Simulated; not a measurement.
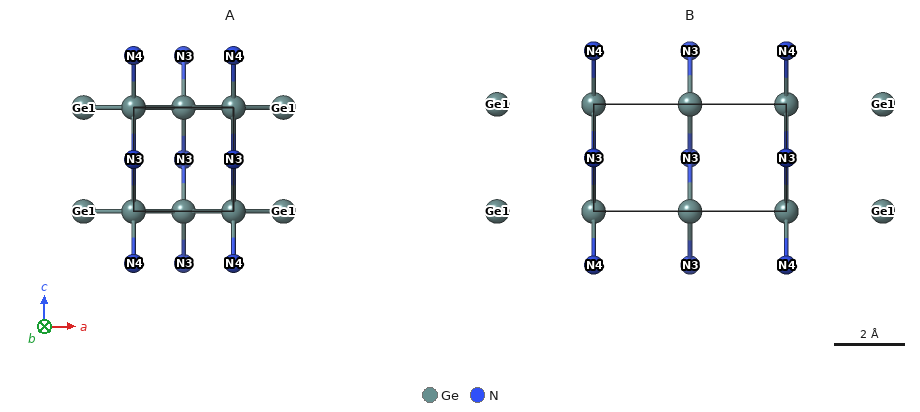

Two geometries of solid GeN (a generated structure, set up in Cmmm) (coarse preliminary run), drawn at one scale. One is the start of a relaxation, the other its converged end. A ball-and-stick model of the conventional cell (2 times the calculation's cell), seen along the b axis. Lengths and directions refer to the drawn axes.

The calculation used DFT PBE, scalar-relativistic, plane waves, PAW. Set-up: plane-wave cutoff 420 eV; k-point mesh 6 × 6 × 6; occupations gaussian; smearing width 0.1 eV; no spin polarisation; cell and atoms relaxed; force threshold 0.04 eV/Å; at most 70 steps.

Q: Which geometry has the lower energy?

A: Structure B is the relaxed one. The largest moves relative to the cell, 0.18 Å, are those of Ge atoms. By element the largest moves are Ge 0.18 Å, N 0.15 Å. The volume changes by +84.6 %, with a 2.862 → 5.525 Å (+93.0 %), b 9.382 → 8.710 Å (−7.2 %), c 2.977 → 3.067 Å (+3.0 %). Among the contacts that change: Ge–Ge 1.764 → 2.827 Å, N–N 1.764 → 1.335 Å, Ge–N 1.764 → 1.953 Å. Near contacts open: Ge–Ge (1.76 → 2.83 Å). Bond angles that change, for instance: N–Ge–N 115.0° → 103.5°, Ge–N–Ge 115.0° → 103.5°, Ge–N–N 122.5° → 128.3°. The space group stays Cmmm (No. 65). After 29 accepted moves (36 points after the start) the energy has fallen by 3326 meV per atom. Largest force component: 24 eV/Å at the start, 0.029 eV/Å at the end. The pressure goes from 146.49 to 0.03 GPa. The line search rejected the trial steps at points 29, 34 of the run, counted from 0. At 5 points the geometry stayed and the basis and grid were re-selected for the new cell (energy shift of 107 meV per atom at most each time).

Run time: the PBE cell relaxation behind this (4 atoms in its input) took 3.2 min on one thread of Arm Neoverse V1, with a peak memory of 0.36 GiB. Launch command: `dft run input.yaml --threads 1 --pin off --max-ram 2048MiB --backend cpu --events-out ev --progress --plain --runs-dir out`. The host was shared, so the time is rough. The program was a development build.
